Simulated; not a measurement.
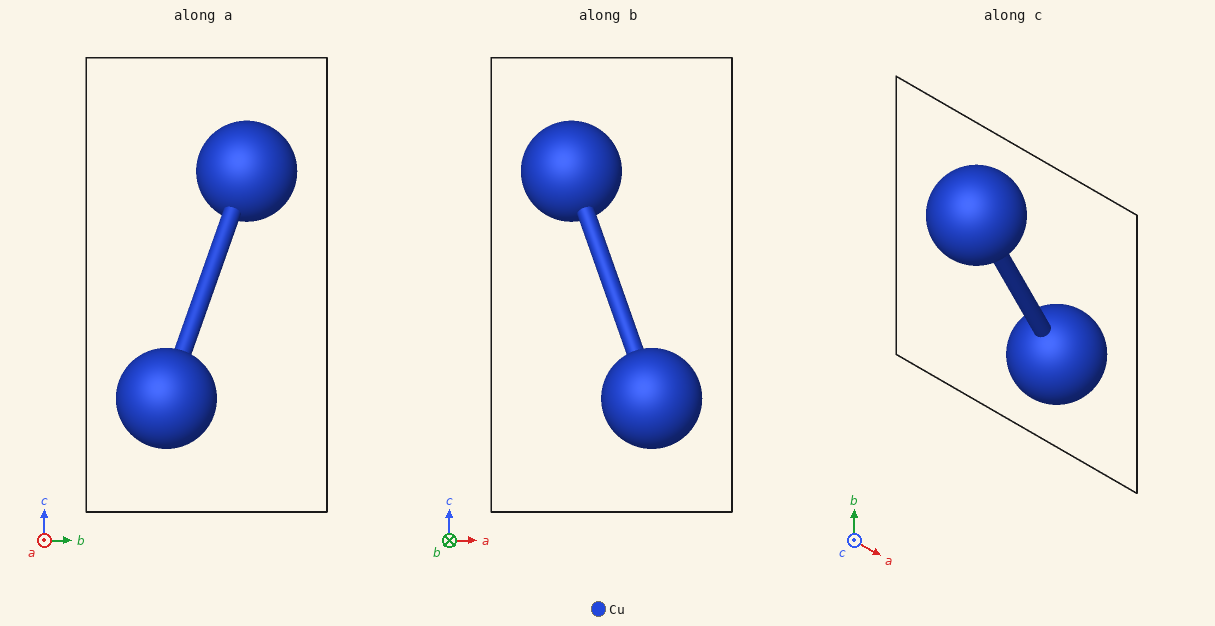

Ball-and-stick drawing of the structure, looking along the a axis, along the b axis and along the c axis. The parallelepiped is the conventional unit cell.

Lattice parameters: a = 2.6331 Å, b = 2.6331 Å, c = 4.3022 Å, α = 90.000°, β = 90.000°, γ = 120.000°.

Question: Record the structure as a CIF in P1 with every atom of the cell.

Answer:
```cif
data_structure
_symmetry_space_group_name_H-M 'P 1'
_symmetry_Int_Tables_number 1
_cell_length_a 2.6331
_cell_length_b 2.6331
_cell_length_c 4.3022
_cell_angle_alpha 90.000
_cell_angle_beta 90.000
_cell_angle_gamma 120.000
_cell_volume 25.83
loop_
_atom_site_label
_atom_site_type_symbol
_atom_site_fract_x
_atom_site_fract_y
_atom_site_fract_z
_atom_site_occupancy
Cu1 Cu 0.3333 0.6667 0.7500 1
Cu2 Cu 0.6667 0.3333 0.2500 1
```

The structure comes from a structure type filled with this element by a generator (whether the element takes this form wasn't checked). Earlier steps of the study may have refined or changed the cell and positions. It was run through an electronic-structure code as a DFT input.

At this level of theory the cell isn't at rest (stretched, at -4 GPa), so its distances can differ from those at equilibrium, the more so the softer the solid.

Cost: the RPBE equation of state behind this (2 atoms in its input) needed 6 s (wall time) on 2 threads of Intel Xeon 6975P-C (Granite Rapids). The command was `dft run input.yaml --threads 2 --pin off --max-ram 5120MiB --backend cpu --events-out ev --progress --plain --runs-dir out`. The host was shared, so the time is rough. The program was a development build.
